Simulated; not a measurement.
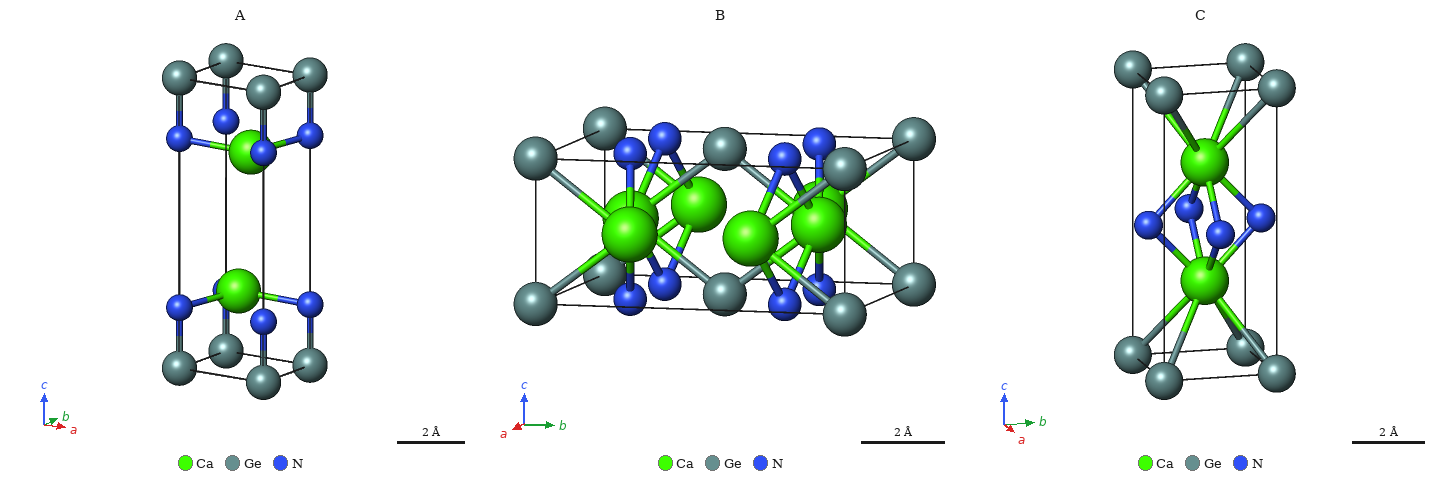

Three structures of Ca2GeN2, each relaxed to rest (conventional cells in solid outline, small ones repeated, each panel with its own scale). Method: DFT PBE, scalar-relativistic, plane waves, PAW, without spin polarisation.

Question: What are the structures shown?

Answer: A: 5 atoms a cell on a primitive hexagonal lattice, P-3m1; B: 10 atoms a cell on a base-centred orthorhombic lattice, Cmmm; C: 5 atoms a cell on a primitive tetragonal lattice, P4/mmm.

Question: Rank them by energy, lowest first.

Answer: A, then B (+230 meV/atom) and C (+566 meV/atom), energies at zero smearing.

Question: Collect the results in a table.

Answer:
| panel | structure | E − E(lowest) (meV/atom) | volume (Å³/atom) | gap (eV) |
| --- | --- | --- | --- | --- |
| A | P-3m1 | 0 | 24.4 | metal |
| B | Cmmm | 230 | 16.9 | metal |
| C | P4/mmm | 566 | 17.5 | metal |

Some of these may be structure types tried for this composition rather than known phases, and the most stable form need not be among them. Gaps are taken on the k-mesh or band path of each run.

Wall time of the runs with 5 atoms in the input: PBE cell relaxation (2 runs), 50 to 90 s each; PBE single point, 83 s. They ran on one thread of AMD EPYC 7R43 (Zen 3). This isn't a like-for-like benchmark. The hosts were shared with other jobs. The program was a development build.
